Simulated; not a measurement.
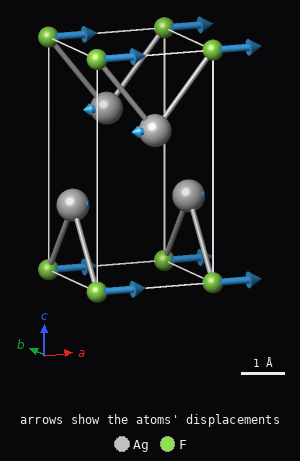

One vibrational mode of a crystal of Ag2F (a generated structure) at the zone centre. The blue arrows are the displacements of the atoms (eigenvector over the root of the mass), of arbitrary overall length and sign. The picture is a ball-and-stick view of the cell of the calculation, seen slightly off an axis.

Theory: DFT PBE, scalar-relativistic, plane waves, PAW.

Input file:
```yaml
crystal:
  lattice:
    - [2.9843099951, 0.0, 0.0]
    - [0.0, 2.9843099951, 0.0]
    - [0.0, 0.0, 5.6325920363]
  atoms:
    - { symbol: Ag, position: [0.5, 0.0, 0.6743198327] }
    - { symbol: Ag, position: [0.0, 0.5, 0.3256801673] }
    - { symbol: F, position: [0.0, 0.0, 0.0] }
basis:
  ecutwfc: 420
kpoints:
  mp_grid: { grid: [16, 16, 8] }
hamiltonian:
  xc: pbe
scf:
  occupations: { method: fermi_dirac, width: 0.15 }
output:
  eigenvalues: true
phonons:
  method: dfpt
  eigenvectors: true
```

Command:
```bash
dft run input.yaml --threads 1 --pin off --max-ram 2048MiB --backend cpu --events-out ev --progress --plain --runs-dir out
```

The frequencies depend somewhat on the k-mesh and the smearing.

**Describe the mode and give its frequency.**

This is the E mode (doubly degenerate; one member of the set is drawn) at 131 cm⁻¹, optical level 2 of 4, counted from below, infrared- and Raman-active by symmetry. All motion is along a; the kinetic energy is shared as F 67 %, Ag 33 %. In this calculation the crystal has no gap, so free carriers would screen its infrared response.

Cost: the PBE phonon run behind this took 3.7 min of wall time on one thread of Intel Xeon Platinum 8375C (Ice Lake), with a peak memory of 1.5 GiB. The host was shared, and the program was a development build.
